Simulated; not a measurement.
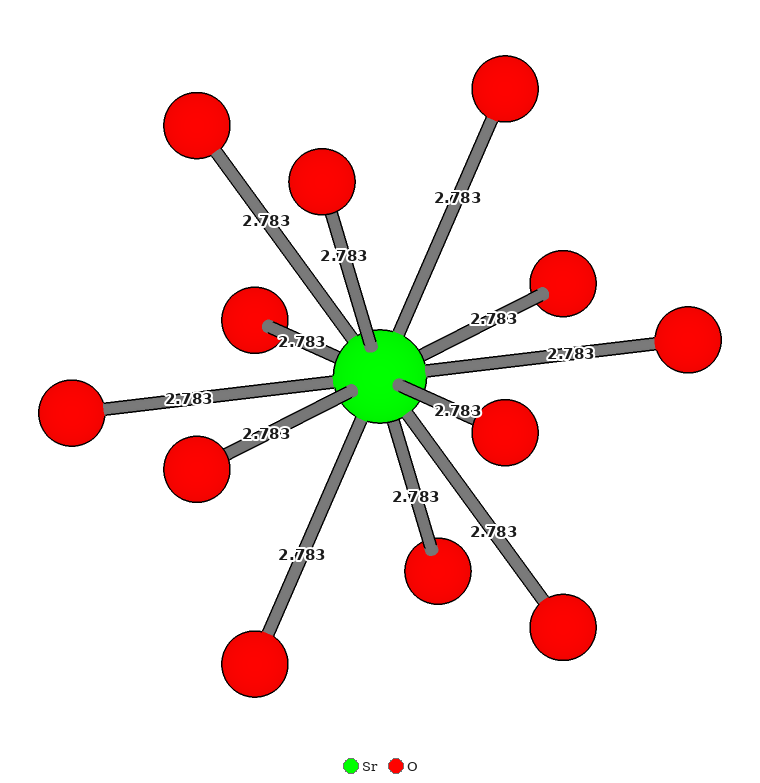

The surroundings of site Sr1 (at 0.000, 0.000, 0.000) in SrTiO3 (Pm-3m, No. 221), with bond lengths in Å.

Source of the atomic positions: the end point of a relaxation with DFT, PBE, plane waves, PAW; the starting structure was generated, so it need not be a known form of this composition.

```
Sr Ti O
1.0
     3.93643    0.00000    0.00000
     0.00000    3.93643    0.00000
     0.00000    0.00000    3.93643
Sr Ti O
1 1 3
Cartesian
  0.0000 0.0000 0.0000
  1.9682 1.9682 1.9682
  1.9682 1.9682 0.0000
  1.9682 0.0000 1.9682
  0.0000 1.9682 1.9682
```

Bond valence s = exp((R0 − d)/b), R0 fitted to published crystal structures with b = 0.37 Å; R0 in Å: Sr2+–O 2.105.

Question: Calculate the bond-valence sum of Sr1 from the bonds drawn.

Answer: 12 × 0.160 = 1.92 v.u., against a formal valence of 2: a close match.

Further R0 (Å): Ti4+–O 1.801.

Question: And over the whole structure?

Answer:
```json
{"site": "Sr1", "x, y, z": "0.000, 0.000, 0.000", "formal valence": "+2", "bond-valence sum": "1.93", "difference": "-0.07"}
{"site": "Ti1", "x, y, z": "0.500, 0.500, 0.500", "formal valence": "+4", "bond-valence sum": "3.84", "difference": "-0.16"}
{"site": "O1", "x, y, z": "0.500, 0.500, 0.000", "formal valence": "−2", "bond-valence sum": "1.92", "difference": "-0.08"}
```

These sums include all anions within 5 Å. The global instability index (root mean square of the differences over all atoms) is 0.10 v.u.: little strain. Cells relaxed with PBE tend to have slightly long bonds, which would lower such sums; a cell held at other lengths needn't follow.

The PBE relaxation behind this (5 atoms in its input) needed 10 s on 2 threads of AMD EPYC 7R13 (Zen 3). Launch command: `dft run input.yaml --threads 2 --pin off --max-ram 29491MiB --backend cpu --events-out ev --progress --plain --runs-dir out`. The host was shared, and the program was a development build.
